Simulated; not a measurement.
**Single-point calculation, with input and output: RbGdS2 (part 2 of 4)**

RbGdS2 (slab, 8 atoms in the cell); DFT PBE, scalar-relativistic, plane waves, PAW, spin-polarised; cutoff 420 eV, 4×4×1 k-mesh, Gaussian smearing of 0.05 eV, collinear spins. It belongs to a series of runs on one base structure; here: k mesh: [4, 4, 1].

Geometry of the input (Å; fractional positions):
```
4.1317  0.0000  0.0000
-2.0659  3.5782  0.0000
0.0000  0.0000  27.9905
Rb 0.3333  0.6667  0.2679
S  0.0000  0.0000  0.3522
Gd 0.6667  0.3333  0.4050
S  0.3333  0.6667  0.4579
Rb 0.0000  0.0000  0.5421
S  0.6667  0.3333  0.6263
Gd 0.3333  0.6667  0.6792
S  0.0000  0.0000  0.7321
```

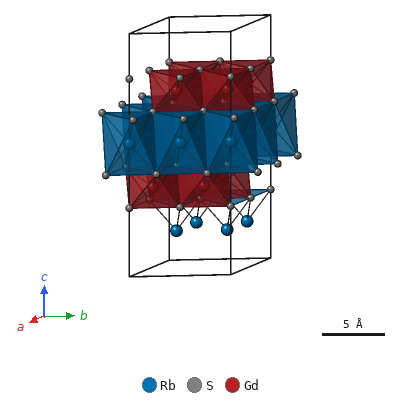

The input geometry (polyhedral view of the 2 × 2 repeat of the cell, with the vacuum cut short, seen slightly off an axis; polyhedra are completed across the faces of the cell). An atom can appear more than once, as a periodic image.

Output, continued:
```
SCF iter   1: F=—  HF=-28819.515383 eV  |F-HF|=—  |Δ(HF+E_count)|=         —  Δρ=1.12e-1 (↑8.90e-2 ↓1.12e-1)  dr2=2.11e1  dr2_m=3.74e1  M=14.000 μB ∫|m|=14.706 μB  β_m=1.00  ethr=3.10e-3  p=0.000 e·Å  D=3.55e-9 V/Å  ΔV_dip=-0.00 eV  dr2_dipole=1.10e1  V_vac-E_F(+/−)=6.70/6.70 eV  ⟨swp⟩=8.8  Hψ=1926  notcnv=0
efield: sawtooth ramp at fractional position 0.9800 (placed from the atoms, in the widest stretch of the axis that holds none; the zero of the levels goes with the place), width 0.0400; the density the first Hamiltonian is built on has a dipole p = 0.000 e·Å; the dipole correction subtracts the counter field D = 3.55e-9 V/Å, which shifts the + side's vacuum level by -0.00 eV against the − side's; the planar-averaged density in the ramp window peaks in size at 3.0e-8 e/Å³
preconditioner: auto → Resta (q_TF=auto, 2.066 Å⁻¹)  ε∞=3.3  [insulator: Δε(μ)=2.098 eV  Ē_g=9.658 eV  σ=0.050 eV  W_gap=1.00  n_scr=72 (ndim 8)  ℏωp=14.6 eV  f_vac=0.408  D(μ)=0.00/eV (n_scr^D=0)  ε∞_Penn≈3.3  vacuum switching on, ρ_ref=6.8e-3 e/Å³]
spin=Collinear: Resta preconditioning applied to the charge; magnetization (m = ρ↑ − ρ↓) channel mixes plain (no charge-response kernel on spin).
SCF iter   2: F=—  HF=-28827.561956 eV  |F-HF|=—  |Δ(HF+E_count)|=    8.05e0  Δρ=2.89e-1 (↑3.66e-2 ↓2.89e-1)  dr2=1.99e3  dr2_m=7.69e1  M=6.732 μB ∫|m|=7.470 μB  β_m=0.30  ethr=3.10e-3  p=-0.749 e·Å  D=-3.28e-1 V/Å  ΔV_dip=9.17 eV  dr2_dipole=9.49e2  V_vac-E_F(+/−)=10.76/1.60 eV  ⟨swp⟩=9.2  Hψ=1523  notcnv=0  defer=34  κ⁻¹=1.0e0(r=1)
preconditioner: auto → LDOS  [metal: Δε(μ)=0.023 eV  Ē_g=8.712 eV  σ=0.050 eV  W_gap=0.25  n_scr=72 (ndim 8)  ℏωp=14.3 eV  f_vac=0.415  D(μ)=11.98/eV (n_scr^D=98)]
spin=Collinear: LDOS preconditioning applied to the charge; magnetization (m = ρ↑ − ρ↓) channel mixes plain (no charge-response kernel on spin).
SCF iter   3: F=—  HF=-28817.952652 eV  |F-HF|=—  |Δ(HF+E_count)|=    9.61e0  Δρ=7.34e-2 (↑5.45e-2 ↓7.34e-2)  dr2=1.55e1  dr2_m=1.49e1  M=14.000 μB ∫|m|=14.215 μB  β_m=1.00  ethr=3.10e-3  p=-0.107 e·Å  D=-4.66e-2 V/Å  ΔV_dip=1.30 eV  dr2_dipole=1.02e1  V_vac-E_F(+/−)=6.10/4.80 eV  ⟨swp⟩=4.6  Hψ=1080  notcnv=0  defer=54  κ⁻¹=9.3e-5(r=2)
SCF iter   4: F=—  HF=-28822.445466 eV  |F-HF|=—  |Δ(HF+E_count)|=    4.49e0  Δρ=2.25e-1 (↑2.25e-1 ↓2.11e-2)  dr2=8.97e2  dr2_m=4.18e1  M=8.091 μB ∫|m|=9.907 μB  β_m=0.30  ethr=3.10e-3  p=-0.778 e·Å  D=-3.40e-1 V/Å  ΔV_dip=9.52 eV  dr2_dipole=2.54e2  V_vac-E_F(+/−)=7.04/-2.48 eV  ⟨swp⟩=15.1  Hψ=3070  notcnv=0  defer=47  κ⁻¹=8.8e-5(r=3)
SCF iter   5: F=—  HF=-28816.306174 eV  |F-HF|=—  |Δ(HF+E_count)|=    6.14e0  Δρ=4.22e-2 (↑2.43e-2 ↓4.22e-2)  dr2=9.71e0  dr2_m=4.02e0  M=14.000 μB ∫|m|=14.180 μB  β_m=1.00  ethr=3.10e-3  p=-0.320 e·Å  D=-1.40e-1 V/Å  ΔV_dip=3.92 eV  dr2_dipole=7.72e0  V_vac-E_F(+/−)=6.60/2.69 eV  ⟨swp⟩=11.1  Hψ=2485  notcnv=0  defer=42  κ⁻¹=1.3e-5(r=4)
SCF iter   6: F=—  HF=-28815.626465 eV  |F-HF|=—  |Δ(HF+E_count)|=   6.80e-1  Δρ=9.59e-3 (↑4.95e-3 ↓9.59e-3)  dr2=3.67e0  dr2_m=2.90e-2  M=13.830 μB ∫|m|=14.130 μB  β_m=0.30  ethr=3.10e-3  p=-0.408 e·Å  D=-1.78e-1 V/Å  ΔV_dip=4.99 eV  dr2_dipole=2.03e0  V_vac-E_F(+/−)=7.04/2.05 eV  ⟨swp⟩=5.8  Hψ=1206  notcnv=0  defer=48  κ⁻¹=4.0e-6(r=5)
SCF iter   7: F=—  HF=-28818.141421 eV  |F-HF|=—  |Δ(HF+E_count)|=    2.51e0  Δρ=7.41e-3 (↑4.80e-3 ↓7.41e-3)  dr2=2.09e0  dr2_m=1.26e-2  M=13.758 μB ∫|m|=14.338 μB  β_m=1.00  ethr=3.10e-3  p=-0.411 e·Å  D=-1.80e-1 V/Å  ΔV_dip=5.03 eV  dr2_dipole=6.66e-1  V_vac-E_F(+/−)=7.10/2.07 eV  ⟨swp⟩=3.0  Hψ=742  notcnv=0  defer=45  κ⁻¹=3.3e-6(r=6)
SCF iter   8: F=—  HF=-28819.400494 eV  |F-HF|=—  |Δ(HF+E_count)|=    1.26e0  Δρ=7.09e-3 (↑7.09e-3 ↓5.35e-3)  dr2=8.22e0  dr2_m=2.10e-2  M=13.271 μB ∫|m|=14.654 μB  β_m=0.30  ethr=2.68e-3  p=-0.452 e·Å  D=-1.98e-1 V/Å  ΔV_dip=5.53 eV  dr2_dipole=8.94e0  V_vac-E_F(+/−)=7.32/1.79 eV  ⟨swp⟩=4.6  Hψ=584  notcnv=0  defer=45  κ⁻¹=3.0e-6(r=7)
SCF iter   9: F=—  HF=-28820.025936 eV  |F-HF|=—  |Δ(HF+E_count)|=   6.25e-1  Δρ=7.07e-3 (↑7.07e-3 ↓5.19e-3)  dr2=8.25e0  dr2_m=2.06e-2  M=13.151 μB ∫|m|=14.761 μB  β_m=0.30  ethr=2.68e-3  p=-0.457 e·Å  D=-2.00e-1 V/Å  ΔV_dip=5.59 eV  dr2_dipole=9.04e0  V_vac-E_F(+/−)=7.32/1.73 eV  ⟨swp⟩=2.4  Hψ=536  notcnv=0  defer=43  κ⁻¹=2.2e-7(r=8)
SCF iter  10: F=—  HF=-28820.341887 eV  |F-HF|=—  |Δ(HF+E_count)|=   3.16e-1  Δρ=6.91e-3 (↑6.91e-3 ↓5.22e-3)  dr2=8.29e0  dr2_m=1.32e-2  M=13.126 μB ∫|m|=14.801 μB  β_m=0.30  ethr=2.68e-3  p=-0.458 e·Å  D=-2.00e-1 V/Å  ΔV_dip=5.61 eV  dr2_dipole=9.05e0  V_vac-E_F(+/−)=7.30/1.70 eV  ⟨swp⟩=2.2  Hψ=497  notcnv=0  defer=43  κ⁻¹=1.5e-7(r=8)
SCF iter  11: F=—  HF=-28820.470179 eV  |F-HF|=—  |Δ(HF+E_count)|=   1.28e-1  Δρ=6.97e-3 (↑6.97e-3 ↓5.51e-3)  dr2=8.33e0  dr2_m=7.69e-3  M=13.125 μB ∫|m|=14.829 μB  β_m=1.00  ethr=2.68e-3  p=-0.464 e·Å  D=-2.03e-1 V/Å  ΔV_dip=5.68 eV  dr2_dipole=8.89e0  V_vac-E_F(+/−)=7.28/1.61 eV  ⟨swp⟩=3.8  Hψ=524  notcnv=0  defer=43  κ⁻¹=1.5e-7(r=8)
SCF iter  12: F=—  HF=-28820.486261 eV  |F-HF|=—  |Δ(HF+E_count)|=   1.61e-2  Δρ=5.91e-3 (↑5.91e-3 ↓5.73e-3)  dr2=8.09e0  dr2_m=3.20e-4  M=13.125 μB ∫|m|=14.874 μB  β_m=1.00  ethr=2.68e-3  p=-0.467 e·Å  D=-2.04e-1 V/Å  ΔV_dip=5.72 eV  dr2_dipole=8.83e0  V_vac-E_F(+/−)=7.20/1.49 eV  ⟨swp⟩=3.2  Hψ=547  notcnv=0  defer=41  κ⁻¹=3.0e-7(r=8)
SCF iter  13: F=—  HF=-28820.395837 eV  |F-HF|=—  |Δ(HF+E_count)|=   9.04e-2  Δρ=7.21e-3 (↑7.21e-3 ↓4.98e-3)  dr2=3.97e0  dr2_m=4.93e-2  M=13.862 μB ∫|m|=14.357 μB  β_m=0.30  ethr=2.68e-3  p=-0.441 e·Å  D=-1.93e-1 V/Å  ΔV_dip=5.39 eV  dr2_dipole=3.05e0  V_vac-E_F(+/−)=6.78/1.40 eV  ⟨swp⟩=4.0  Hψ=576  notcnv=0  defer=43  κ⁻¹=5.2e-6(r=8)
SCF iter  14: F=—  HF=-28820.139447 eV  |F-HF|=—  |Δ(HF+E_count)|=   2.56e-1  Δρ=5.47e-3 (↑5.47e-3 ↓2.98e-3)  dr2=3.37e0  dr2_m=3.13e-2  M=13.868 μB ∫|m|=14.221 μB  β_m=0.30  ethr=2.68e-3  p=-0.381 e·Å  D=-1.67e-1 V/Å  ΔV_dip=4.67 eV  dr2_dipole=3.32e0  V_vac-E_F(+/−)=6.86/2.20 eV  ⟨swp⟩=5.6  Hψ=1050  notcnv=0  defer=47  κ⁻¹=5.2e-6(r=8)
SCF iter  15: F=—  HF=-28820.170791 eV  |F-HF|=—  |Δ(HF+E_count)|=   3.13e-2  Δρ=2.19e-3 (↑2.19e-3 ↓1.96e-3)  dr2=2.26e-1  dr2_m=4.52e-3  M=13.489 μB ∫|m|=14.518 μB  β_m=1.00  ethr=2.68e-3  p=-0.401 e·Å  D=-1.75e-1 V/Å  ΔV_dip=4.90 eV  dr2_dipole=2.26e-1  V_vac-E_F(+/−)=7.23/2.33 eV  ⟨swp⟩=4.5  Hψ=691  notcnv=0  defer=44  κ⁻¹=3.3e-6(r=8)
SCF iter  16: F=—  HF=-28820.172210 eV  |F-HF|=—  |Δ(HF+E_count)|=   1.42e-3  Δρ=1.48e-2 (↑1.89e-3 ↓1.48e-2)  dr2=2.61e0  dr2_m=1.99e-1  M=12.980 μB ∫|m|=14.287 μB  β_m=0.30  ethr=2.90e-4  p=-0.369 e·Å  D=-1.62e-1 V/Å  ΔV_dip=4.52 eV  dr2_dipole=5.55e-2  V_vac-E_F(+/−)=7.25/2.73 eV  ⟨swp⟩=5.1  Hψ=822  notcnv=0  defer=48  κ⁻¹=4.0e-6(r=8)
SCF iter  17: F=—  HF=-28820.215119 eV  |F-HF|=—  |Δ(HF+E_count)|=   4.29e-2  Δρ=6.57e-3 (↑2.11e-3 ↓6.57e-3)  dr2=8.05e-1  dr2_m=5.84e-2  M=13.301 μB ∫|m|=14.700 μB  β_m=1.00  ethr=2.90e-4  p=-0.406 e·Å  D=-1.77e-1 V/Å  ΔV_dip=4.97 eV  dr2_dipole=6.11e-1  V_vac-E_F(+/−)=7.23/2.27 eV  ⟨swp⟩=6.1  Hψ=1088  notcnv=0  defer=47  κ⁻¹=6.4e-6(r=8)
SCF iter  18: F=—  HF=-28820.285771 eV  |F-HF|=—  |Δ(HF+E_count)|=   7.07e-2  Δρ=3.27e-3 (↑2.77e-3 ↓3.27e-3)  dr2=7.41e-1  dr2_m=2.06e-3  M=13.125 μB ∫|m|=14.885 μB  β_m=1.20  ethr=2.90e-4  p=-0.407 e·Å  D=-1.78e-1 V/Å  ΔV_dip=4.98 eV  dr2_dipole=4.94e-1  V_vac-E_F(+/−)=7.21/2.24 eV  ⟨swp⟩=3.2  Hψ=627  notcnv=0  defer=49
Mixer restart at iter 18: flushing history
spin-set hold released at iteration 18 (site moments' squared step at or under half its running peak, from the soft ceiling on): the magnetisation degrees of freedom join the quasi-Newton model from the next iteration; the mixer history was flushed
SCF iter  19: F=—  HF=-28820.212794 eV  |F-HF|=—  |Δ(HF+E_count)|=   7.30e-2  Δρ=1.05e-3 (↑9.44e-4 ↓1.05e-3)  dr2=2.23e-1  dr2_m=7.14e-4  M=13.125 μB ∫|m|=14.856 μB  β_m=0.34  ethr=2.90e-4  p=-0.397 e·Å  D=-1.74e-1 V/Å  ΔV_dip=4.86 eV  dr2_dipole=1.76e-1  V_vac-E_F(+/−)=7.09/2.23 eV  ⟨swp⟩=6.4  Hψ=971  notcnv=0  defer=49
density mixer auto → msr1: a metal under ldos (density of states about μ 1.05 of a free-electron gas's, 72 screened modes)
SCF iter  20: F=—  HF=-28820.177317 eV  |F-HF|=—  |Δ(HF+E_count)|=   3.55e-2  Δρ=1.17e-3 (↑6.54e-4 ↓1.17e-3)  dr2=4.16e-2  dr2_m=1.69e-3  M=13.101 μB ∫|m|=14.847 μB  β_m=0.48  ethr=2.86e-4  p=-0.379 e·Å  D=-1.66e-1 V/Å  ΔV_dip=4.64 eV  dr2_dipole=1.67e-2  V_vac-E_F(+/−)=7.07/2.43 eV  ⟨swp⟩=6.8  Hψ=838  notcnv=0  defer=43
SCF iter  21: F=—  HF=-28820.178182 eV  |F-HF|=—  |Δ(HF+E_count)|=   8.65e-4  Δρ=7.57e-4 (↑4.76e-4 ↓7.57e-4)  dr2=2.34e-2  dr2_m=2.94e-4  M=13.125 μB ∫|m|=14.848 μB  β_m=0.46  ethr=5.33e-5  p=-0.352 e·Å  D=-1.54e-1 V/Å  ΔV_dip=4.30 eV  dr2_dipole=6.76e-3  V_vac-E_F(+/−)=7.08/2.78 eV  ⟨swp⟩=5.2  Hψ=857  notcnv=0  defer=41
SCF iter  22: F=—  HF=-28820.175074 eV  |F-HF|=—  |Δ(HF+E_count)|=   3.11e-3  Δρ=2.09e-3 (↑5.37e-4 ↓2.09e-3)  dr2=1.02e-1  dr2_m=4.29e-3  M=13.027 μB ∫|m|=14.818 μB  β_m=0.42  ethr=3.01e-5  p=-0.349 e·Å  D=-1.53e-1 V/Å  ΔV_dip=4.27 eV  dr2_dipole=5.03e-2  V_vac-E_F(+/−)=7.12/2.85 eV  ⟨swp⟩=3.4  Hψ=739  notcnv=0  defer=41  recentre
SCF iter  23: F=—  HF=-28820.175398 eV  |F-HF|=—  |Δ(HF+E_count)|=   3.24e-4  Δρ=1.04e-3 (↑3.32e-4 ↓1.04e-3)  dr2=3.55e-2  dr2_m=1.08e-3  M=13.070 μB ∫|m|=14.824 μB  β_m=0.71  ethr=3.01e-5  p=-0.349 e·Å  D=-1.52e-1 V/Å  ΔV_dip=4.27 eV  dr2_dipole=2.08e-2  V_vac-E_F(+/−)=7.11/2.84 eV  ⟨swp⟩=2.1  Hψ=446  notcnv=0  defer=41
SCF iter  24: F=—  HF=-28820.198816 eV  |F-HF|=—  |Δ(HF+E_count)|=   2.34e-2  Δρ=8.35e-4 (↑8.35e-4 ↓4.76e-4)  dr2=1.39e-1  dr2_m=7.26e-4  M=13.118 μB ∫|m|=14.802 μB  β_m=0.43  ethr=3.01e-5  p=-0.350 e·Å  D=-1.53e-1 V/Å  ΔV_dip=4.29 eV  dr2_dipole=1.28e-1  V_vac-E_F(+/−)=7.17/2.89 eV  ⟨swp⟩=4.6  Hψ=726  notcnv=0  defer=40  recentre
SCF iter  25: F=—  HF=-28820.195083 eV  |F-HF|=—  |Δ(HF+E_count)|=   3.73e-3  Δρ=3.83e-3 (↑8.29e-4 ↓3.83e-3)  dr2=2.80e-1  dr2_m=1.33e-2  M=12.993 μB ∫|m|=14.771 μB  β_m=0.40  ethr=3.01e-5  p=-0.349 e·Å  D=-1.52e-1 V/Å  ΔV_dip=4.27 eV  dr2_dipole=7.97e-2  V_vac-E_F(+/−)=7.21/2.95 eV  ⟨swp⟩=3.4  Hψ=582  notcnv=0  defer=41
SCF iter  26: F=—  HF=-28820.200367 eV  |F-HF|=—  |Δ(HF+E_count)|=   5.28e-3  Δρ=7.11e-4 (↑7.11e-4 ↓6.50e-4)  dr2=1.22e-1  dr2_m=5.87e-4  M=13.121 μB ∫|m|=14.795 μB  β_m=0.33  ethr=3.01e-5  p=-0.351 e·Å  D=-1.54e-1 V/Å  ΔV_dip=4.30 eV  dr2_dipole=1.17e-1  V_vac-E_F(+/−)=7.17/2.87 eV  ⟨swp⟩=3.8  Hψ=655  notcnv=0  defer=41
SCF iter  27: F=—  HF=-28820.199398 eV  |F-HF|=—  |Δ(HF+E_count)|=   9.70e-4  Δρ=1.68e-3 (↑7.54e-4 ↓1.68e-3)  dr2=1.51e-1  dr2_m=2.46e-3  M=13.094 μB ∫|m|=14.775 μB  β_m=0.22  ethr=3.01e-5  p=-0.351 e·Å  D=-1.53e-1 V/Å  ΔV_dip=4.29 eV  dr2_dipole=1.06e-1  V_vac-E_F(+/−)=7.18/2.89 eV  ⟨swp⟩=1.5  Hψ=469  notcnv=0  defer=40
SCF iter  28: F=—  HF=-28820.205847 eV  |F-HF|=—  |Δ(HF+E_count)|=   6.45e-3  Δρ=7.09e-4 (↑7.09e-4 ↓4.85e-4)  dr2=1.20e-1  dr2_m=4.00e-4  M=13.124 μB ∫|m|=14.795 μB  β_m=0.15  ethr=3.01e-5  p=-0.349 e·Å  D=-1.53e-1 V/Å  ΔV_dip=4.27 eV  dr2_dipole=1.19e-1  V_vac-E_F(+/−)=7.17/2.90 eV  ⟨swp⟩=3.2  Hψ=491  notcnv=0  defer=41
SCF iter  29: F=—  HF=-28820.202234 eV  |F-HF|=—  |Δ(HF+E_count)|=   3.61e-3  Δρ=7.22e-4 (↑7.13e-4 ↓7.22e-4)  dr2=1.23e-1  dr2_m=7.77e-4  M=13.121 μB ∫|m|=14.791 μB  β_m=0.08  ethr=3.01e-5  p=-0.352 e·Å  D=-1.54e-1 V/Å  ΔV_dip=4.30 eV  dr2_dipole=1.16e-1  V_vac-E_F(+/−)=7.17/2.87 eV  ⟨swp⟩=2.1  Hψ=485  notcnv=0  defer=40
SCF iter  30: F=—  HF=-28820.184607 eV  |F-HF|=—  |Δ(HF+E_count)|=   1.76e-2  Δρ=1.05e-3 (↑3.48e-4 ↓1.05e-3)  dr2=4.24e-2  dr2_m=9.85e-4  M=13.081 μB ∫|m|=14.810 μB  β_m=0.07  ethr=3.01e-5  p=-0.348 e·Å  D=-1.52e-1 V/Å  ΔV_dip=4.26 eV  dr2_dipole=2.14e-2  V_vac-E_F(+/−)=7.11/2.85 eV  ⟨swp⟩=4.1  Hψ=685  notcnv=0  defer=43
SCF iter  31: F=—  HF=-28820.182950 eV  |F-HF|=—  |Δ(HF+E_count)|=   1.66e-3  Δρ=2.85e-4 (↑2.50e-4 ↓2.85e-4)  dr2=7.78e-3  dr2_m=1.21e-4  M=13.116 μB ∫|m|=14.819 μB  β_m=0.06  ethr=3.01e-5  p=-0.345 e·Å  D=-1.51e-1 V/Å  ΔV_dip=4.23 eV  dr2_dipole=5.72e-3  V_vac-E_F(+/−)=7.10/2.87 eV  ⟨swp⟩=1.4  Hψ=442  notcnv=0  defer=42
SCF iter  32: F=—  HF=-28820.190231 eV  |F-HF|=—  |Δ(HF+E_count)|=   7.28e-3  Δρ=1.21e-3 (↑4.35e-4 ↓1.21e-3)  dr2=7.17e-2  dr2_m=1.18e-3  M=13.095 μB ∫|m|=14.795 μB  β_m=0.08  ethr=9.97e-6  p=-0.348 e·Å  D=-1.52e-1 V/Å  ΔV_dip=4.26 eV  dr2_dipole=4.90e-2  V_vac-E_F(+/−)=7.12/2.87 eV  ⟨swp⟩=3.0  Hψ=641  notcnv=0  defer=42  recentre
SCF iter  33: F=—  HF=-28820.188847 eV  |F-HF|=—  |Δ(HF+E_count)|=   1.38e-3  Δρ=1.32e-3 (↑3.85e-4 ↓1.32e-3)  dr2=6.22e-2  dr2_m=1.49e-3  M=13.090 μB ∫|m|=14.799 μB  β_m=0.11  ethr=9.97e-6  p=-0.349 e·Å  D=-1.53e-1 V/Å  ΔV_dip=4.27 eV  dr2_dipole=4.02e-2  V_vac-E_F(+/−)=7.11/2.84 eV  ⟨swp⟩=1.5  Hψ=454  notcnv=0  defer=42
SCF iter  34: F=—  HF=-28820.202503 eV  |F-HF|=—  |Δ(HF+E_count)|=   1.37e-2  Δρ=7.81e-4 (↑7.81e-4 ↓5.14e-4)  dr2=1.32e-1  dr2_m=6.77e-4  M=13.121 μB ∫|m|=14.800 μB  β_m=0.04  ethr=9.97e-6  p=-0.351 e·Å  D=-1.53e-1 V/Å  ΔV_dip=4.30 eV  dr2_dipole=1.25e-1  V_vac-E_F(+/−)=7.18/2.88 eV  ⟨swp⟩=3.6  Hψ=674  notcnv=0  defer=43  recentre
SCF iter  35: F=—  HF=-28820.194275 eV  |F-HF|=—  |Δ(HF+E_count)|=   8.23e-3  Δρ=2.68e-3 (↑5.83e-4 ↓2.68e-3)  dr2=1.44e-1  dr2_m=6.68e-3  M=13.056 μB ∫|m|=14.775 μB  β_m=0.06  ethr=9.97e-6  p=-0.353 e·Å  D=-1.55e-1 V/Å  ΔV_dip=4.32 eV  dr2_dipole=6.03e-2  V_vac-E_F(+/−)=7.14/2.81 eV  ⟨swp⟩=3.2  Hψ=708  notcnv=0  defer=43
```

The PBE single point behind this (8 atoms in its input) took 32 s of wall time on 2 threads of AMD EPYC 9R45 (Zen 5), with a peak memory of 0.93 GiB. The command was `dft run input.yaml --threads 2 --pin off --max-ram 5632MiB --backend cpu --events-out ev --progress --plain --runs-dir out`. The host was shared with other jobs. The program was a development build.
